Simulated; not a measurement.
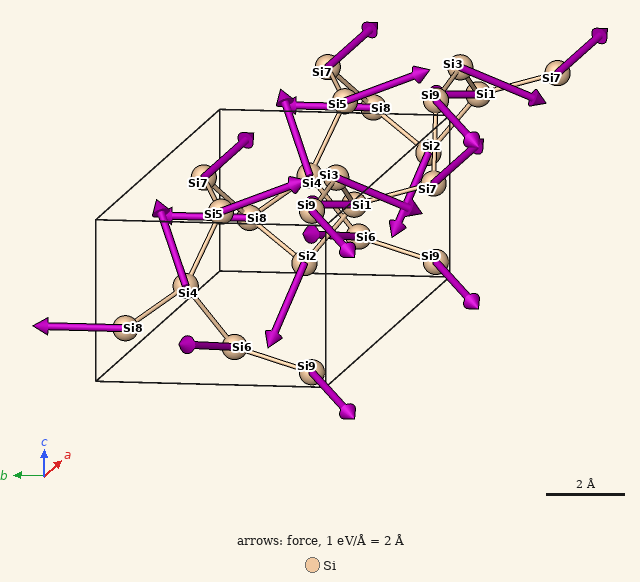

Starting geometry of solid Si (a generated structure, set up in P3_221) (coarse preliminary run) with the computed forces as purple arrows. Style: ball-and-stick. Shown: the cell of the calculation, repeated 2 × 1 × 1 with one cell outlined, from a free direction.

The calculation used DFT PBE, scalar-relativistic, plane waves, PAW. Set-up: plane-wave cutoff 420 eV; k-point mesh 3 × 3 × 4; occupations gaussian; smearing width 0.1 eV; no spin polarisation; cell and atoms relaxed; force threshold 0.04 eV/Å; at most 70 steps.

What follows when this structure is relaxed?

Answer. It isn't relaxed: the largest force vector, on Si atoms, is 1.29 eV/Å. The final displacements have little in common with the starting forces (cosine between the two patterns −0.11). The largest moves relative to the cell, 0.69 Å, are those of Si1, Si2, Si3, Si4, Si5 and Si6. Si6 goes along [2 0 3]. Cell: a = b 5.927 → 6.091 Å (+2.8 %), c 5.067 → 5.791 Å (+14.3 %). Volume +20.7 %. Near-neighbour distances that change, for instance: Si7–Si8 2.146 → 2.381 Å, Si1–Si2 2.131 → 2.336 Å, Si1–Si7 2.124 → 2.316 Å. Bond angles that change, for instance: Si1–Si7–Si9 106.8° → 124.6°, Si1–Si7–Si8 117.3° → 101.6°, Si1–Si7–Si5 91.2° → 81.4°. The space group stays P3_221 (No. 154). After 9 accepted moves (12 points after the start) the energy has fallen by 515 meV per atom. Largest force component: 1.2 eV/Å at the start, 0.014 eV/Å at the end. The pressure goes from 32.45 to −0.01 GPa. The line search rejected the trial step at point 7 of the run, counted from 0. The SCF was repeated twice at an unchanged geometry on a basis and grid sized afresh for the cell, which shifted the energy by 2.5 meV per atom at most.

The PBE cell relaxation behind this (9 atoms in its input) took 61 s of wall time on one thread of Arm Neoverse V1, with a peak memory of 0.36 GiB. The command was `dft run input.yaml --threads 1 --pin off --max-ram 2560MiB --backend cpu --events-out ev --progress --plain --runs-dir out`. The host was shared with other jobs. The program was a development build.
